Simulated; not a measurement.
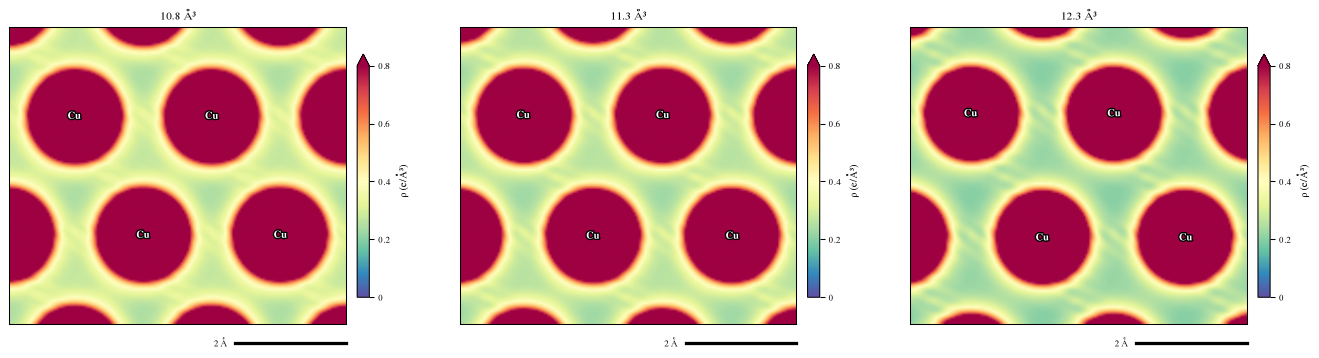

Cu. The valence charge density (pseudo) of cells scaled evenly to different volumes (given per atom above each panel), on the (001) plane of each (indices in the axes of the cell below), at one length scale and on one colour scale.

A generated structure, not necessarily the stable one; computed without spin polarisation.

These are results of an electronic-structure code, DFT, revPBE, plane waves (420 eV) with PAW, scalar-relativistic, not measurements.

The largest cell:

```xyz
2
Lattice="2.6880 0.0000 0.0000 -1.3440 2.3279 0.0000 0.0000 0.0000 4.4007" Properties=species:S:1:pos:R:3 pbc="T T T"
Cu    0.0000    1.5519    1.1002
Cu    1.3440    0.7759    3.3005
```

| volume (Å³/atom) | Cu–Cu contact in the plane (Å) | ρ at its midpoint (e/Å³) | pressure (GPa) | 
| --- | --- | --- | --- |
| 10.82 | 2.480 | 0.333 | 22.4 | 
| 11.31 | 2.517 | 0.314 | 13.0 | 
| 12.29 | 2.588 | 0.283 | −0.1 | 
| 13.28 | 2.656 | ? | ? | 
| 13.77 | 2.688 | 0.220 | −10.8 | 

> Estimate the missing row, and compare with the calculation.

Over the known rows ln ρ falls by 1.98 per Å of Cu–Cu distance (a least-squares line), which gives 0.239 e/Å³ at 2.656 Å; the calculation gives 0.233 e/Å³. For the pressure, a straight line in volume between the neighbouring rows gives −7.3 GPa; the calculation gives −8.1, lower because pressure rises ever faster on compression.

Run times: 5 timed runs behind this (revPBE equation of state; inputs of 2 atoms) took 2.1 to 3.5 s of wall time each (median 2.8 s), on 2 threads (processor not recorded). The program was a development build.
